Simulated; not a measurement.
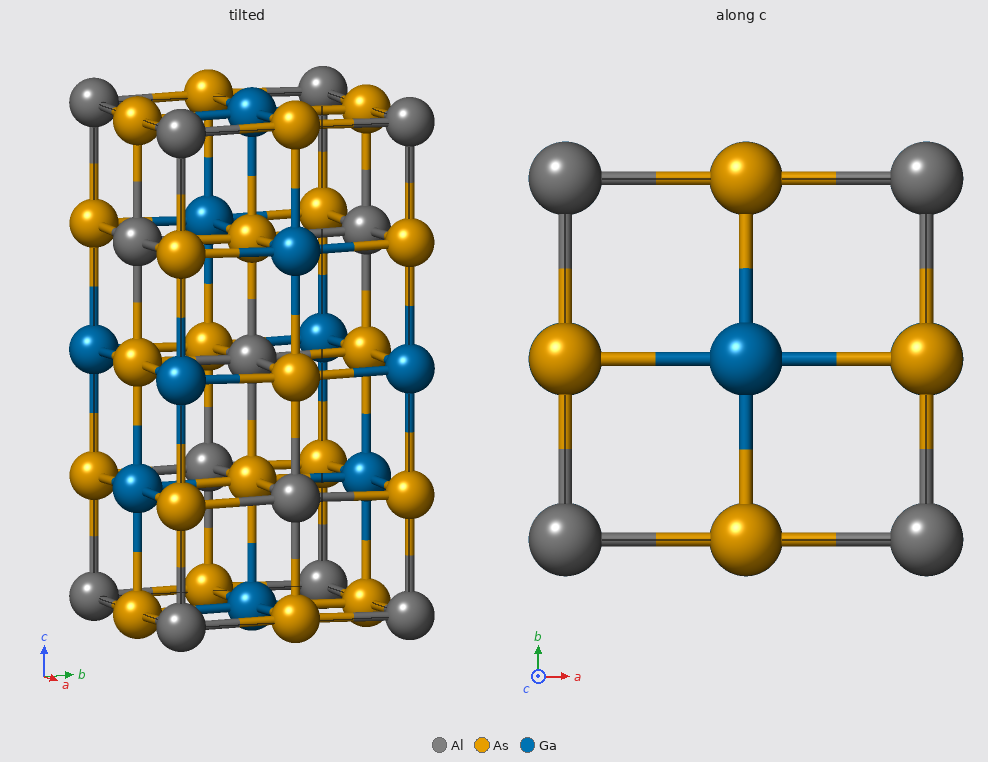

Ball-and-stick drawing of the structure, looking slightly off an axis and along the c axis. The parallelepiped is the conventional unit cell.

AlGaAs₂, space group I4_1/amd (No. 141), a = 5.274 Å, b = 5.274 Å, c = 10.736 Å, α = 90.00°, β = 90.00°, γ = 90.00°. The structure was taken from a structure type filled with these elements by a generator (whether the compound takes this form wasn't checked). Earlier steps of the study, as a rule a relaxation of our own, may have changed the cell and positions, so they can lie some per cent off the listed ones. A calculation with the program used it as input.

This one geometry was computed with an electronic-structure code (DFT, plane waves, PAW) at three levels of theory: PBE, r2SCAN and PBE with spin-orbit coupling. It was relaxed beforehand with r2SCAN.

Q: Which level gives the highest pressure at this volume, and what does that say about its equilibrium volume?

A: Highest: PBE (2.3 GPa) and PBE with spin-orbit coupling (2.3 GPa), which points to the largest equilibrium volume. Lowest, with the smallest volume: r2SCAN (-0.1 GPa). Levels within 0.5 GPa of each other can't be told apart.

Q: How does the band gap change with the level of theory?

A: All levels give a metal, though semilocal functionals underestimate gaps and can close a small one.

Q: Collect the results in a table.

A:
| level | cutoff (eV) | k-mesh of the run's cell | gap (eV) | pressure (GPa) |
| --- | --- | --- | --- | --- |
| PBE | 420 | 8×8×8 | metal | 2.3 |
| r2SCAN | 500 | 8×8×8 | metal | -0.1 |
| PBE with spin-orbit coupling | 420 | 8×8×8 | metal | 2.3 |

Gaps are taken on the k-mesh, the band path or extra points of each run.

Time and hardware: 3 timed runs behind this (inputs of 8 atoms) took 18 to 32 s of wall time each, on 2 threads of AMD EPYC 7R13 (Zen 3), plus one NVIDIA H100 GPU for one of the runs. Of these: PBE band structure, 18 s on 2 threads; r2SCAN single point, 27 s on 2 threads. This isn't a like-for-like benchmark. The hosts were shared with other jobs. The program was a development build.
